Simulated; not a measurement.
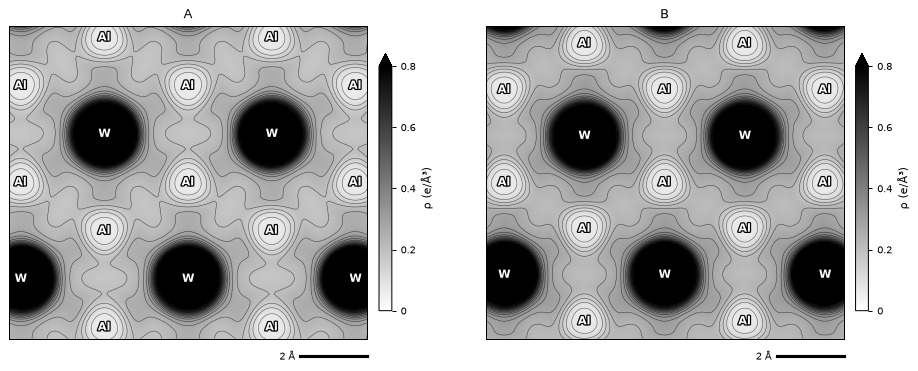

Al₅W. The valence charge density (pseudo) of two cells that differ in size and shape, on the (001) plane of each (indices in the axes of the calculation cell), at one length scale and on one colour scale: A has 16.4 Å³ an atom and B 14.5.

Method: DFT PBE, scalar-relativistic, plane waves, PAW.

In a PAW calculation such maps are meaningful between the atoms, not at the nuclei.

Q: What does the compression do to the bonding and the properties?

A: From the larger cell to the smaller, one Al–W contact goes from 2.90 to 2.78 Å, and the density at its midpoint from 0.28 to 0.32 e/Å³; Al–Al goes from 2.90 to 2.78 Å, and the density at its midpoint from 0.18 to 0.21 e/Å³; the pressure goes from −6 to 9 GPa.

Run times: of two timed runs behind this (PBE fixed-volume relaxation; inputs of 12 atoms), the shorter took 27 s of wall time and the longer 31 s, on one thread of Intel Xeon 6975P-C (Granite Rapids). The hosts were shared, and the program was a development build.
